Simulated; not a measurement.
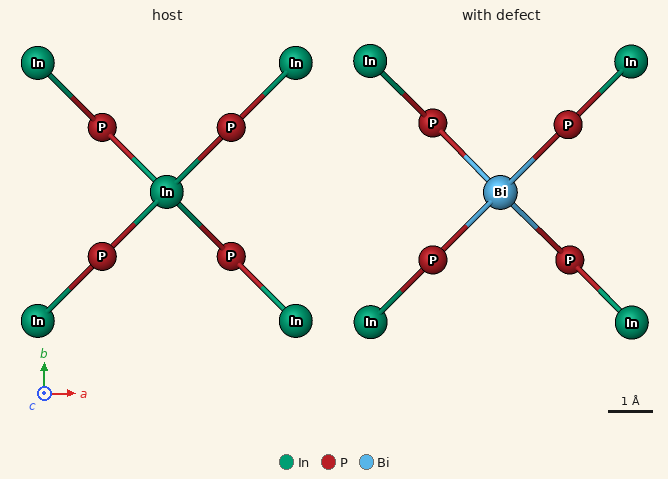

Left: perfect InP. Right: the same region with one point defect, after relaxing the atoms in a supercell of 64 sites. The picture is a ball-and-stick view of the atoms within 4.6 Å of one point, in a slice 4.2 Å thick across the line of sight, seen along the c axis.

Theory: DFT, PBEsol, PAW, plane waves. Settings: plane-wave cutoff 420 eV; k-point mesh 1 × 1 × 1; mesh shifted by (0.25, 0.25, 0.25); collinear spin. Fermi-Dirac smearing of 0.01 eV. A uniform background neutralises the charged cell. The axes drawn are those of the host's conventional cell.

Question: Which defect is it?

Answer: An indium atom is replaced by bismuth.

The charge state of the cell is +1.

Question: How does the lattice respond?

Answer: In the host the In atom has 4 P at 2.55 Å; the Bi atom ends with 4 P at 2.68 to 2.69 Å. Of the host's atoms, a phosphorus atom moves furthest from its site, by 0.15 Å. The cell's net moment is 1.00 μB.

Limits of the set-up: the cell is charged, on a uniform background, and energies carry no finite-size correction.

Timing: the PBEsol relaxation behind this (64 atoms in its input) took 5.6 s (wall time) on one NVIDIA GB200 GPU, with 8 threads of Arm Neoverse V2. Command: `dft run in.yaml --threads 8 --pin off --max-ram 118750MiB --runs-dir r --events-out ev --progress --plain --backend cuda --devices 0, --max-vram 170GiB`. The machine was shared, and the program was a development build.
